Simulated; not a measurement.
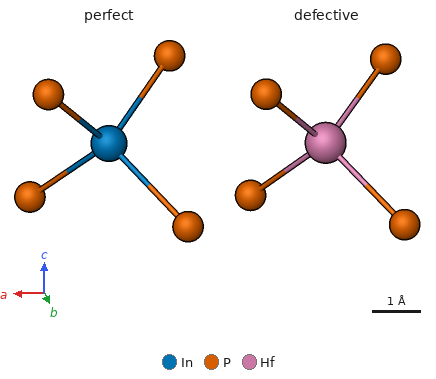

Left: perfect InP. Right: the same region with one point defect, after relaxing the atoms in a supercell of 64 sites. A ball-and-stick model of the atoms within 3.3 Å of one point, seen from a free direction.

Theory: DFT, PBEsol, PAW, plane waves. (plane-wave cutoff 420 eV; k-point mesh 1 × 1 × 1; mesh shifted by (0.25, 0.25, 0.25); no spin polarisation) Fermi-Dirac smearing of 0.01 eV. A uniform background neutralises the charged cell. The axes drawn are those of the host's conventional cell.

### What kind of defect was made?

An indium atom is replaced by hafnium.

The charge state of the cell is −1.

### How does the lattice respond?

In the host the In atom has 4 P at 2.55 Å; the Hf atom ends with 4 P at 2.49 to 2.50 Å. Of the host's atoms, a phosphorus atom moves furthest from its site, by 0.09 Å. The Hf atom itself moves about 0.06 Å from where it was put, the exact value depending on how a shift of the host is counted.

Limits of the set-up: the cell is charged, on a uniform background, and energies carry no finite-size correction.

Cost: the PBEsol relaxation behind this (64 atoms in its input) took 6.4 s of wall time on one NVIDIA GB200 GPU, with 8 threads of Arm Neoverse V2. The machine was shared, so the time is rough. The program was a development build.
